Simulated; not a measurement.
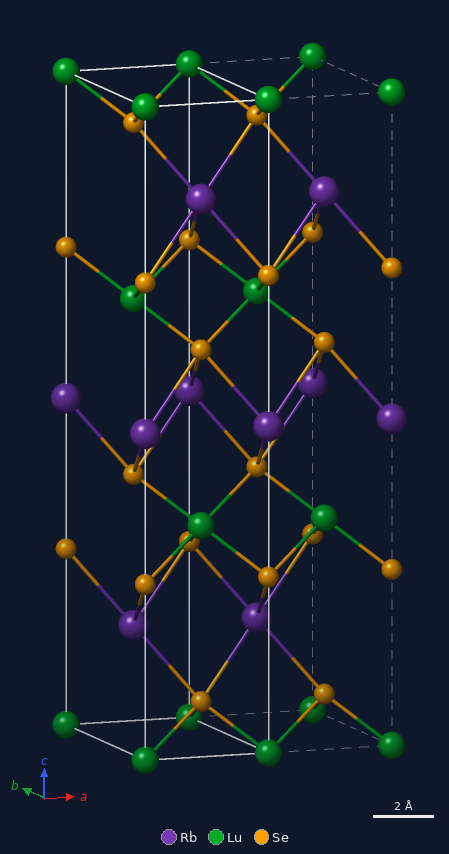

The image is a ball-and-stick drawing of a crystal, viewed from a general direction. The conventional unit cell (solid box) is repeated to 2×1×1 cells. Cell: a = 4.169 Å, b = 4.169 Å, c = 23.451 Å, α = 90.00°, β = 90.00°, γ = 120.00°.

What can be read from this drawing?

Chemical formula RbLuSe₂. Space group R-3m (No. 166), lattice rhombohedral (trigonal R). In terms of structure types, this is α-NaFeO₂ type. In the cell are 3 Rb, 3 Lu, 6 Se, which makes 3 formula units. About every Rb there are six Se in a distorted octahedral arrangement at about 3.4 Å. Lu bonds to six Se in a distorted octahedral arrangement at about 2.8 Å. Se is linked to three Rb and three Lu in a distorted octahedral arrangement (about 3.4 Å to Rb, 2.8 Å to Lu). With all bonds counted the structure is a three-dimensional framework. Leaving out the bonds to Rb, what remains is LuSe2 layers parallel to (001).

The structure was taken from a structure type known for this compound. The cell was then strained or its atoms displaced on purpose. A calculation with the program used it as input.

Cost: the PBE single point behind this (4 atoms in its input) took 7.3 s (wall time) on 2 threads of Intel Xeon 6975P-C (Granite Rapids), with a peak memory of 0.73 GiB. The host was shared with other jobs. The program was a development build.
